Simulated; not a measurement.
# linear La chain, moments started antiparallel: one chain at several levels of theory

Wanted: the relaxed geometry and the open channels of the linear La chain, moments started antiparallel, by several methods.

Main program and level: unnamed code; DFT PBE, plane waves, PAW; relaxation of a chain's period, in the first sound run; inputs show where later runs differ.

**1. The structure**

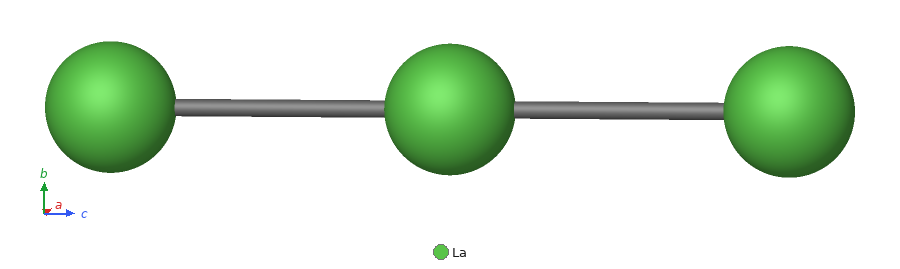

The starting structure, seen from the side, with the c axis across the page (lanthanum green). Some periodic images of atoms are drawn too.

The cell holds 2 atoms: 2 La. Cell: a = 7.500 Å, b = 7.500 Å, c = 7.866 Å, α = 90.0°, β = 90.0°, γ = 90.0°. Vacuum lies along a and b. The structure's axis is c.

**2. Relaxation of atoms and period, level PBE, cutoff 420 eV**

Band widths follow the bond lengths, so the chain is relaxed first. The atoms and the third cell vector are free; the box across stays fixed as vacuum. Moments are seeded so that a magnetic state can form if it lies lower. A Fermi-Dirac smearing is set since the result may be a metal. The pressure printed is a third of the stress's trace over the whole box, vacuum included; only the stress along the axis is relaxed.

input.yaml

```yaml
crystal:
  lattice:
    - [7.5, 0.0, 0.0]
    - [0.0, 7.5, 0.0]
    - [0.0, 0.0, 7.866]
  atoms:
    - { symbol: La, position: [0.5, 0.5, 0.0], spin: 1.0 }
    - { symbol: La, position: [0.5, 0.5, 0.5], spin: -1.0 }
magnetization:
  spin_polarized: true
kpoints:
  mp_grid: { grid: [1, 1, 11] }
scf:
  occupations: { method: fermi_dirac, width: 0.05 }
hamiltonian:
  xc: pbe
relax:
  cell: { fix: [a, b, alpha, beta, gamma] }
  max_steps: 60
```

Run with:

```bash
$ dft run input.yaml --threads 4 --pin off --max-ram 8192MiB --backend cpu --events-out ev --progress --plain --runs-dir out
```

Numbers of over 12 decimals in the logs are rounded to 6 here.

Log:

```text
Engine: dft, aarch64-unknown-linux-gnu
Pseudopotentials: kind: paw
Pseudopotential: La, paw, valence charge 11, recommended cutoff 420 eV (normal), La.paw
Functional definition: PBE
  parameter kappa = 0.804
  parameter beta = 0.066725
  exchange = pbe_x(kappa = kappa, mu = beta*pi^2/3)
  correlation = pbe_c(beta = beta)
Crystal: 2 atoms, lattice volume = 442.462 Å³
Basis set: ecut = 420 eV, 8627 PW (Γ), exchange–correlation on 108×108×108 points (8 copies of the dense FFT grid, shifted against one another)
Bands: 16, of which v1, the nominal top of the filled ones, is band 11 counted from 1 (10 counted from 0)
Symmetry: 16 space group operations
Space group: P4/mmm (ITA 123), of the structure as read, at distance tolerance 7.6e-5 Å
Magnetic group: BNS 123.348 (UNI 1008), of the structure as read, at distance tolerance 7.6e-5 Å
k-points: 6 of 11
Non-local potential: La, projectors of the file, l = 0: 3, l = 1: 2, l = 2: 2, l = 3: 3
PAW form: soft (Blöchl's): semilocal exchange-correlation on the pseudo side does not see the compensation charge
PAW one-centre angular grid: La, 590 points (default); XC on 64 Gauss nodes
Initial density: superposition of atomic densities (neutral atoms: chi_scale 0, normalization atom)
Starting moments: Σ|m| = 2 μB on 2 of 2 sites
Starting magnetic order: antiferromagnet; a translation exchanges its spin sublattices: spin-degenerate at every k-point
Initial wavefunctions: pseudopotential atomic-orbital guess
Functional: x = pbe(κ = 0.804, μ = 0.219515), c = pbe(β = 0.066725)
SCF iter   1: F=—  HF=-12494.844110 eV  |F-HF|=—  |Δ(HF+E_count)|=         —  Δρ=1.06e-2 (↑1.06e-2 ↓1.06e-2)  dr2=4.97e0  dr2_m=6.28e-2  M=0.000 μB ∫|m|=1.253 μB  β_m=0.30  ethr=3.10e-3  ⟨swp⟩=5.5  Hψ=954  notcnv=0
Mixer restart at iter 1: flushing history
automatic band count: the SCF goes on with 21 bands, as 16 were too few: the levels above may hold too much charge
preconditioner: auto → LDOS  [metal: Δε(μ)=0.012 eV  Ē_g=0.765 eV  σ=0.050 eV  W_gap=0.06  n_scr=28 (ndim 8)  ℏωp=4.3 eV  f_vac=0.357  D(μ)=29.83/eV (n_scr^D=320)]
spin=Collinear: LDOS preconditioning applied to the charge; magnetization (m = ρ↑ − ρ↓) channel mixes plain (no charge-response kernel on spin).
SCF iter   2: F=—  HF=-12494.576349 eV  |F-HF|=—  |Δ(HF+E_count)|=   2.68e-1  Δρ=5.74e-3 (↑5.74e-3 ↓5.74e-3)  dr2=1.80e0  dr2_m=2.72e-2  M=0.000 μB ∫|m|=1.026 μB  β_m=0.50  ethr=3.10e-3  ⟨swp⟩=1.0  Hψ=174  notcnv=0
SCF iter   3: F=—  HF=-12494.672159 eV  |F-HF|=—  |Δ(HF+E_count)|=   9.58e-2  Δρ=1.87e-2 (↑1.87e-2 ↓1.87e-2)  dr2=5.62e0  dr2_m=3.67e-1  M=0.000 μB ∫|m|=1.440 μB  β_m=0.29  ethr=3.10e-3  ⟨swp⟩=5.3  Hψ=1011  notcnv=0  recentre
automatic band count: the SCF goes on with 31 bands, as 21 were too few: the levels above may hold too much charge
SCF iter   4: F=—  HF=-12494.526728 eV  |F-HF|=—  |Δ(HF+E_count)|=   1.45e-1  Δρ=3.37e-3 (↑3.37e-3 ↓3.37e-3)  dr2=3.75e-1  dr2_m=2.30e-2  M=0.000 μB ∫|m|=0.755 μB  β_m=0.32  ethr=3.10e-3  ⟨swp⟩=2.0  Hψ=259  notcnv=0
SCF iter   5: F=—  HF=-12494.505503 eV  |F-HF|=—  |Δ(HF+E_count)|=   2.12e-2  Δρ=2.26e-3 (↑2.26e-3 ↓2.26e-3)  dr2=3.21e-2  dr2_m=1.48e-2  M=0.000 μB ∫|m|=0.532 μB  β_m=0.66  ethr=1.70e-3  ⟨swp⟩=2.0  Hψ=303  notcnv=0
SCF iter   6: F=—  HF=-12494.517901 eV  |F-HF|=—  |Δ(HF+E_count)|=         —  Δρ=7.85e-4 (↑7.85e-4 ↓7.85e-4)  dr2=5.57e-3  dr2_m=1.69e-3  M=0.000 μB ∫|m|=0.302 μB  β_m=0.66  ethr=1.46e-4  ⟨swp⟩=2.7  Hψ=372  notcnv=0
Mixer restart at iter 6: flushing history
SCF iter   7: F=—  HF=-12494.520582 eV  |F-HF|=—  |Δ(HF+E_count)|=   2.68e-3  Δρ=8.72e-4 (↑8.72e-4 ↓8.72e-4)  dr2=5.25e-3  dr2_m=1.82e-3  M=0.000 μB ∫|m|=0.227 μB  β_m=0.83  ethr=2.53e-5  ⟨swp⟩=2.0  Hψ=320  notcnv=0
SCF iter   8: F=—  HF=-12494.523190 eV  |F-HF|=—  |Δ(HF+E_count)|=   2.61e-3  Δρ=1.34e-3 (↑1.34e-3 ↓1.34e-3)  dr2=3.35e-2  dr2_m=1.31e-4  M=0.000 μB ∫|m|=0.206 μB  β_m=0.27  ethr=2.39e-5  ⟨swp⟩=3.0  Hψ=361  notcnv=0  recentre
SCF iter   9: F=—  HF=-12494.521393 eV  |F-HF|=—  |Δ(HF+E_count)|=   1.80e-3  Δρ=3.63e-4 (↑3.63e-4 ↓3.63e-4)  dr2=5.31e-4  dr2_m=4.57e-4  M=0.000 μB ∫|m|=0.183 μB  β_m=0.66  ethr=2.39e-5  ⟨swp⟩=2.5  Hψ=272  notcnv=0
SCF iter  10: F=—  HF=-12494.522474 eV  |F-HF|=—  |Δ(HF+E_count)|=   1.08e-3  Δρ=2.86e-4 (↑2.86e-4 ↓2.86e-4)  dr2=1.55e-3  dr2_m=1.63e-5  M=0.000 μB ∫|m|=0.097 μB  β_m=0.52  ethr=2.42e-6  ⟨swp⟩=2.8  Hψ=334  notcnv=0
SCF iter  11: F=—  HF=-12494.522487 eV  |F-HF|=—  |Δ(HF+E_count)|=   1.35e-5  Δρ=1.28e-4 (↑1.28e-4 ↓1.28e-4)  dr2=3.00e-4  dr2_m=2.33e-6  M=0.000 μB ∫|m|=0.058 μB  β_m=0.76  ethr=2.42e-6  ⟨swp⟩=2.0  Hψ=209  notcnv=0
SCF iter  12: F=—  HF=-12494.522506 eV  |F-HF|=—  |Δ(HF+E_count)|=   1.81e-5  Δρ=1.88e-5 (↑1.88e-5 ↓1.88e-5)  dr2=4.47e-7  dr2_m=1.31e-6  M=0.000 μB ∫|m|=0.042 μB  β_m=0.88  ethr=1.37e-6  ⟨swp⟩=1.5  Hψ=190  notcnv=0
SCF iter  13: F=—  HF=-12494.522551 eV  |F-HF|=—  |Δ(HF+E_count)|=   4.55e-5  Δρ=1.54e-5 (↑1.54e-5 ↓1.54e-5)  dr2=1.59e-6  dr2_m=6.71e-7  M=0.000 μB ∫|m|=0.030 μB  β_m=0.88  ethr=2.03e-9  ⟨swp⟩=3.0  Hψ=431  notcnv=0
SCF iter  14: F=—  HF=-12494.522571 eV  |F-HF|=—  |Δ(HF+E_count)|=   1.96e-5  Δρ=2.07e-5 (↑2.07e-5 ↓2.07e-5)  dr2=5.99e-6  dr2_m=4.27e-7  M=0.000 μB ∫|m|=0.016 μB  β_m=0.79  ethr=2.03e-9  ⟨swp⟩=3.7  Hψ=446  notcnv=0  recentre
SCF iter  15: F=—  HF=-12494.522576 eV  |F-HF|=—  |Δ(HF+E_count)|=   5.18e-6  Δρ=7.01e-6 (↑7.01e-6 ↓7.01e-6)  dr2=5.53e-7  dr2_m=1.34e-7  M=0.000 μB ∫|m|=0.003 μB  β_m=0.90  ethr=2.03e-9  ⟨swp⟩=3.0  Hψ=359  notcnv=0
SCF iter  16: F=—  HF=-12494.522576 eV  |F-HF|=—  |Δ(HF+E_count)|=   2.23e-7  Δρ=3.76e-6 (↑3.76e-6 ↓3.76e-6)  dr2=6.77e-8  dr2_m=4.14e-8  M=0.000 μB ∫|m|=0.001 μB  β_m=0.95  ethr=2.03e-9  ⟨swp⟩=2.0  Hψ=279  notcnv=0
SCF iter  17: F=—  HF=-12494.522576 eV  |F-HF|=—  |Δ(HF+E_count)|=   1.26e-8  Δρ=7.45e-7 (↑7.45e-7 ↓7.45e-7)  dr2=1.34e-9  dr2_m=1.85e-9  M=0.000 μB ∫|m|=0.001 μB  β_m=0.95  ethr=3.08e-10  ⟨swp⟩=3.0  Hψ=346  notcnv=0
SCF iter  18: F=—  HF=-12494.522576 eV  |F-HF|=—  |Δ(HF+E_count)|=   3.64e-8  Δρ=1.79e-7 (↑1.79e-7 ↓1.79e-7)  dr2=1.61e-10  dr2_m=1.00e-10  M=0.000 μB ∫|m|=0.000 μB  β_m=0.97  ethr=6.11e-12  ⟨swp⟩=3.2  Hψ=381  notcnv=0
SCF iter  19: F=-12494.522576 eV  HF=-12494.522576 eV  |F-HF|=2.18e-11  |Δ(HF+E_count)|=   3.22e-9  Δρ=5.54e-8 (↑5.54e-8 ↓5.54e-8)  dr2=3.57e-11  dr2_m=5.69e-12  M=0.000 μB ∫|m|=0.000 μB  ethr=1.00e-12  ⟨swp⟩=1.5  Hψ=627  notcnv=0
[...]
relax step   5: F+E_penalty+E_count = -12495.84819937 eV  Δ(F+E_penalty+E_count) = -2.985e-1 eV  max|allowed force component| = 0.000e0 eV/Å  Δτ_max = 0.0000 Å  P = -1.005 GPa  Ω = 358.477 Å³  energy of the carried Pulay correction = +2.790e-4 eV  fix = [a, b, alpha, beta, gamma]  reactions: a -0.621, b -0.621 GPa  (9 SCF iters, dr2 threshold 2.00e-7 eV, accepted)
[...]
relax step   6: F+E_penalty+E_count = -12496.01001414 eV  Δ(F+E_penalty+E_count) = -1.618e-1 eV  max|allowed force component| = 0.000e0 eV/Å  Δτ_max = 0.0000 Å  P = -0.551 GPa  Ω = 336.354 Å³  energy of the carried Pulay correction = +3.641e-4 eV  fix = [a, b, alpha, beta, gamma]  reactions: a -0.671, b -0.671 GPa  (10 SCF iters, dr2 threshold 2.00e-7 eV, accepted)
[...]
relax step   7: F+E_penalty+E_count = -12496.01234627 eV  Δ(F+E_penalty+E_count) = -2.332e-3 eV  max|allowed force component| = 0.000e0 eV/Å  Δτ_max = 0.0000 Å  P = -0.411 GPa  Ω = 332.404 Å³  energy of the carried Pulay correction = +3.798e-4 eV  fix = [a, b, alpha, beta, gamma]  reactions: a -0.681, b -0.681 GPa  (7 SCF iters, dr2 threshold 2.00e-7 eV, accepted)
[...]
relax step   8: F+E_penalty+E_count = -12496.01279955 eV  Δ(F+E_penalty+E_count) = -4.533e-4 eV  max|allowed force component| = 0.000e0 eV/Å  Δτ_max = 0.0000 Å  P = -0.448 GPa  Ω = 333.436 Å³  energy of the carried Pulay correction = +3.757e-4 eV  fix = [a, b, alpha, beta, gamma]  reactions: a -0.678, b -0.678 GPa  (7 SCF iters, dr2 threshold 4.26e-8 eV, accepted)
Basis set: ecut = 420 eV, 6523 PW (Γ), exchange–correlation on 108×108×80 points (8 copies of the dense FFT grid, shifted against one another)
Initial wavefunctions: pseudopotential atomic-orbital guess (no wavefunctions were taken with the density)
iter 1 solved again at ethr=4.06e-7 eV; its pass at ethr=3.10e-3 eV (dr2=8.93e-5 eV) is discarded
SCF iter   1: F=—  HF=-12496.012214 eV  |F-HF|=—  |Δ(HF+E_count)|=         —  Δρ=2.69e-5 (↑2.69e-5 ↓2.69e-5)  dr2=1.22e-6  dr2_m=8.00e-12  M=0.000 μB ∫|m|=0.000 μB  β_m=0.65  ethr=4.06e-7  ⟨swp⟩=3.5  Hψ=1183  notcnv=0
preconditioner: auto → Resta (q_TF=auto, 1.734 Å⁻¹)  ε∞=7.6  [insulator: Δε(μ)=0.238 eV  Ē_g=1.944 eV  σ=0.050 eV  W_gap=0.67  n_scr=30 (ndim 8)  ℏωp=5.0 eV  f_vac=0.356  D(μ)=3.44/eV (n_scr^D=18)  ε∞_Penn≈7.6]
spin=Collinear: Resta preconditioning applied to the charge; magnetization (m = ρ↑ − ρ↓) channel mixes plain (no charge-response kernel on spin).
SCF iter   2: F=—  HF=-12496.012092 eV  |F-HF|=—  |Δ(HF+E_count)|=   1.23e-4  Δρ=9.99e-6 (↑9.99e-6 ↓9.99e-6)  dr2=1.49e-7  dr2_m=5.47e-12  M=0.000 μB ∫|m|=0.000 μB  β_m=0.65  ethr=5.53e-9  ⟨swp⟩=2.8  Hψ=264  notcnv=0
SCF iter   3: F=—  HF=-12496.012093 eV  |F-HF|=—  |Δ(HF+E_count)|=   1.16e-6  Δρ=1.07e-6 (↑1.07e-6 ↓1.07e-6)  dr2=1.54e-8  dr2_m=4.45e-13  M=0.000 μB ∫|m|=0.000 μB  β_m=0.82  ethr=6.78e-10  ⟨swp⟩=2.0  Hψ=253  notcnv=0
SCF iter   4: F=—  HF=-12496.012093 eV  |F-HF|=—  |Δ(HF+E_count)|=   3.07e-8  Δρ=2.95e-7 (↑2.95e-7 ↓2.95e-7)  dr2=2.73e-9  dr2_m=1.87e-13  M=0.000 μB ∫|m|=0.000 μB  β_m=0.80  ethr=6.98e-11  ⟨swp⟩=2.5  Hψ=234  notcnv=0
SCF iter   5: F=—  HF=-12496.012093 eV  |F-HF|=—  |Δ(HF+E_count)|=   1.24e-9  Δρ=1.15e-7 (↑1.15e-7 ↓1.15e-7)  dr2=4.76e-10  dr2_m=4.08e-14  M=0.000 μB ∫|m|=0.000 μB  β_m=0.90  ethr=1.24e-11  ⟨swp⟩=3.0  Hψ=270  notcnv=0
SCF iter   6: F=—  HF=-12496.012093 eV  |F-HF|=—  |Δ(HF+E_count)|=   2.93e-8  Δρ=4.68e-8 (↑4.68e-8 ↓4.68e-8)  dr2=2.21e-10  dr2_m=6.73e-15  M=0.000 μB ∫|m|=0.000 μB  β_m=0.95  ethr=2.16e-12  ⟨swp⟩=2.0  Hψ=244  notcnv=0
SCF iter   7: F=—  HF=-12496.012093 eV  |F-HF|=—  |Δ(HF+E_count)|=   1.10e-9  Δρ=3.12e-8 (↑3.12e-8 ↓3.12e-8)  dr2=4.09e-11  dr2_m=4.48e-15  M=0.000 μB ∫|m|=0.000 μB  β_m=0.97  ethr=1.01e-12  ⟨swp⟩=3.0  Hψ=223  notcnv=0
SCF iter   8: F=-12496.012093 eV  HF=-12496.012093 eV  |F-HF|=1.82e-12  |Δ(HF+E_count)|=  1.73e-10  Δρ=1.50e-8 (↑1.50e-8 ↓1.50e-8)  dr2=9.16e-12  dr2_m=1.27e-15  M=0.000 μB ∫|m|=0.000 μB  ethr=1.00e-12  ⟨swp⟩=4.5  Hψ=623  notcnv=0
the starting moments were not kept: the SCF closed with an absolute magnetisation of 1.2e-7 μB, where they sum to 2 μB in size (2 sites). That is at most 0.1 of that sum. Measured as dr2_m measures the in/out step, that magnetisation stands 2.2e-16 eV from none, at or under the dr2_threshold of 2.0e-11 eV: it is no larger than a step whose dr2_m would equal this threshold.
SCF 9 converged in 8 iterations: F = -12496.012093 eV  dr2 = 9.16e-12
relax step   9: F+E_penalty+E_count = -12496.01209279 eV  Δ(F+E_penalty+E_count) = +7.068e-4 eV  max|allowed force component| = 0.000e0 eV/Å  Δτ_max = 0.0000 Å  P = -0.447 GPa  Ω = 333.436 Å³  fix = [a, b, alpha, beta, gamma]  reactions: a -0.677, b -0.677 GPa  stress off target by 1.28e-2 GPa on what of the cell is left free  SCF on the basis re-selected at this cell (its energy is not comparable with the rows above)  (8 SCF iters)
basis re-selected at this cell: Δ(F+E_penalty+E_count) = +7.068e-4 eV, ΔP = +0.001 GPa vs the last step (what re-selecting the basis moved, of the pressure what is left beyond the Pulay correction that the steps carried, after the strain that the cell walked since its last selection, with what the two solves' SCF thresholds leave and, on support functions, any second-order correction that the steps lacked; it is no measure of the basis error at this ecutwfc). The dense FFT grid was sized anew with the basis: this SCF ran on 54×54×40 points, the steps before it on 54×54×54, so part of this shift can come from that change (see relax.cell in the input reference). [rest of the remark cut]
SCF converged after 8 iterations
Magnetization: 0.0000 μB (11.0000 up, 11.0000 down)
Absolute magnetization: 0.0000 μB (∫|ρ↑−ρ↓|, with the PAW one-centre terms)
Spin contamination: 0.0000 ħ² per cell (⟨S²⟩ above its minimum at these occupations)
Per-site moments (μB) at R_I (Å): [(3.3766920818854693e-9, 1.222600), (-3.3766920818854693e-9, 1.222600)]
Free energy (F): -12496.012093 eV
Harris-Foulkes:  -12496.012093 eV  (|F-HF|=1.82e-12)
Internal energy: -12495.981505 eV  (E = F + TS)
E sigma→0 (E₀):  -12495.996799 eV
Entropy (-TS):   -0.030587 eV (-15.294 meV/atom)
Fermi energy:    0.115496 eV
--- Per-component energies (eV) ---
  E_band       = -337.611819
  E_kinetic    = 387.277975
  E_local      = -2261.829112  (includes V_loc(G=0)·N_el)
  E_nonlocal   = 190.267192
  E_hartree    = 881.497023
  E_xc         = -275.330369
  E_vxc        = -290.673363  (∫ρ·V_xc dr)
  E_paw        = -10832.281487  (= ΣΔE_a)
  E_vpaw       = -125.648698  (= ΣTr[D̂ρ^β])
  E_aug_tail   = -0.000000  (compensation charges beyond the density's cutoff)
  E_ewald      = -585.582727
  E_smearing   = -0.030587  (= −TS)
  E_closure    = -0.000000  (closes the sum)
  Σ components = -12496.012093   (vs F -12496.012093, Δ=0.00e0)
--- Forces (eV/Å), atoms counted from 1 ---
  atom   1  La     0.00000000     0.00000000     0.00000000
  atom   2  La     0.00000000    -0.00000000     0.00000000
  max |Σ_I F_I| component: 2.21e-29 eV/Å
--- Stress (GPa, compression-positive) ---
       -0.677144       0.000000       0.000000
        0.000000      -0.677144       0.000000
        0.000000       0.000000       0.012813
  P = ⅓ Tr σ = -0.4472 GPa (-4.472 kbar)
--- Relaxed structure (8 steps of the walk, 8 accepted, 1 SCFs on fresh bases) ---
  F+E_penalty+E_count = -12496.01209279 eV   max|allowed force component| = 0.000e0 eV/Å   (the final SCF, on the basis selected at the relaxed cell)
  cell:  # Å, volume = 333.4363 Å³
    - [7.5, 0.0, 0.0]
    - [0.0, 7.5, 0.0]
    - [0.0, 0.0, 5.927757]
  atoms:
    - { symbol: La, position: [0.5, 0.5, 0.0] }
    - { symbol: La, position: [0.5, 0.5, 0.5] }
```

Wall time 19 s (4 threads of Arm Neoverse V2, shared host); peak memory 0.79 GiB; 71 s of CPU time.

Relaxation path:

```csv
step,energy less that of the first step (eV),largest force component (eV/Å),pressure (GPa),volume (Å³)
1,0.0000,0.0000,-1.24,442.46
2,-0.3091,0.0000,-1.28,423.74
3,-0.6798,0.0000,-1.27,402.17
4,-1.0271,0.0000,-1.21,380.60
5,-1.3256,0.0000,-1.01,358.48
6,-1.4874,0.0000,-0.55,336.35
7,-1.4898,0.0000,-0.41,332.40
8,-1.4902,0.0000,-0.45,333.44
9*,-1.4895,0.0000,-0.45,333.44
```

Relaxation steps marked * repeat the geometry before them on a plane-wave basis chosen anew for their cell, so energy and pressure can jump there.

The run keeps the 16 symmetry operations that it works with, so distortions that break them were not tested.

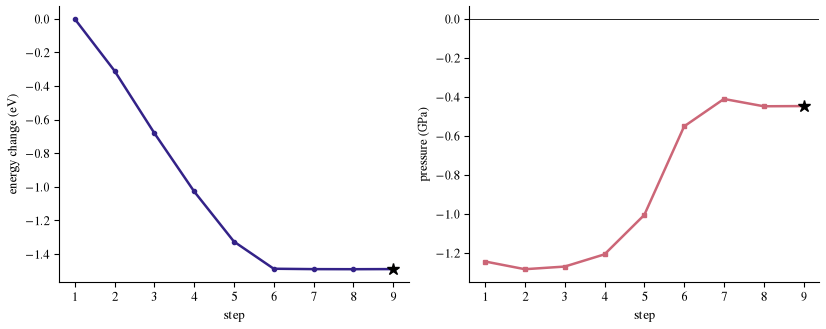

Energy and pressure along the relaxation. Stars mark steps on a basis chosen anew.

```csv
cell as run,before,after,change
c (Å),7.866,5.928,-24.6 %
```

Final coordinates:

```cif
data_structure
_symmetry_space_group_name_H-M 'P 1'
_symmetry_Int_Tables_number 1
_cell_length_a 7.5000
_cell_length_b 7.5000
_cell_length_c 5.9278
_cell_angle_alpha 90.000
_cell_angle_beta 90.000
_cell_angle_gamma 90.000
_cell_volume 333.44
loop_
_atom_site_label
_atom_site_type_symbol
_atom_site_fract_x
_atom_site_fract_y
_atom_site_fract_z
_atom_site_occupancy
La1 La 0.50000 0.50000 0.00000 1
La2 La 0.50000 0.50000 0.50000 1
```

Numbers from this step:

```
energy at zero smearing    : -12495.9968 eV
cell length along the wire : 5.928 Å
```

The cell's length comes to 5.928 Å with no moment. The two atoms stand evenly on a line, so the true period is half of it. That is -25 % against the start, more than a small adjustment.

The cell shrank by 24.6 % in its periodic edges.

[end of part 1 of 3]

[Logs are printed without paths, hosts, clocks, repeated set-up lines and the standing remarks that a program may print on its own settings, such as how far it seeks lower states.]

[Hosts, paths, dates, database ids (printed as entryN), source tags and the programs' standing remarks are cut or masked in the printed files.]
